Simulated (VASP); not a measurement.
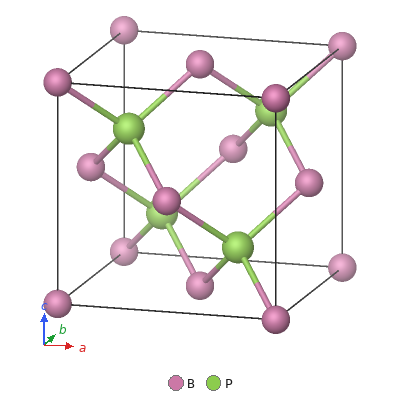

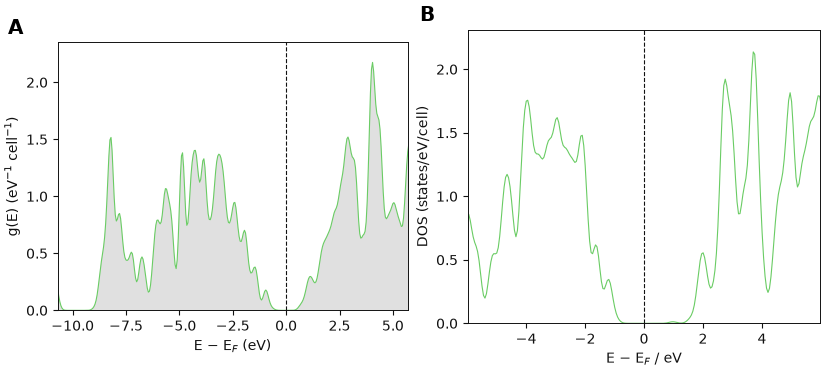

The first picture shows a structure, the second two computed total densities of states of different materials (energies from the Fermi level, put mid-gap where there is a gap; curves built from the levels of the k mesh are broadened by Gaussians of 0.3 to 0.4 eV). The structure was calculated with DFT, PBE, plane waves, PAW (VASP 6.6.1).

### Which plot belongs to the structure shown?

A. The structure is BP, space group F-43m (No. 216), 2 atoms in the cell, zincblende type, hydrostatic strain +4.0%, and the calculation gives a gap of 1.4 eV. The other plot: B is ZnSe, space group F-43m, 2 atoms in the cell, zincblende type, hydrostatic strain −5.0% (PBE, gap 2.0 eV).

Cost: of two timed runs behind this (PBE single point; inputs of 2 atoms), the shorter took 17 s of wall time and the longer 19 s, on one MPI rank of Intel Xeon Platinum 8488C. Launch command: `mpirun -np 1 vasp_std`. The hosts were shared, so the times are rough.
